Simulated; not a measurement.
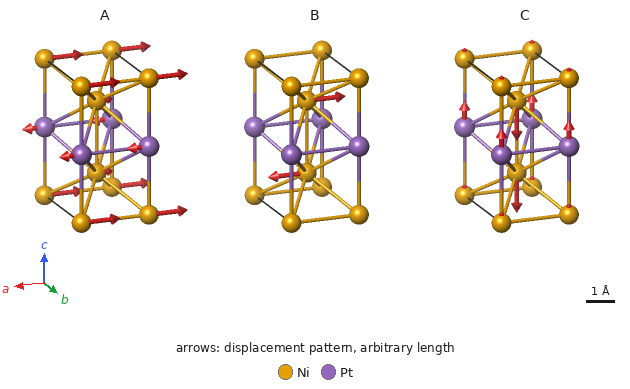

Modes of a crystal of Ni₃Pt (a generated structure), space group Pmmm (No. 47), at the zone centre. The red arrows give the relative displacements of the atoms. A ball-and-stick model of the cell of the calculation, seen from a free direction.

Method: DFT PBE, scalar-relativistic, plane waves, PAW.

The frequencies depend somewhat on the k-mesh and the smearing.

### Which are infrared-active and which Raman-active?

A is B₃u, infrared-active by symmetry (110 cm⁻¹). B is B₂g, Raman-active by symmetry (155 cm⁻¹). C is B₁u, infrared-active by symmetry (179 cm⁻¹). The crystal has a centre of inversion, so no mode is both. In a metal the free carriers screen the infrared response.

Run time: the PBE phonon run behind this took 27 min (wall time) on 4 threads of Intel Xeon at 2.5 GHz (Skylake/Cascade Lake), with a peak memory of 4.7 GiB. The host was shared, and the program was a development build.
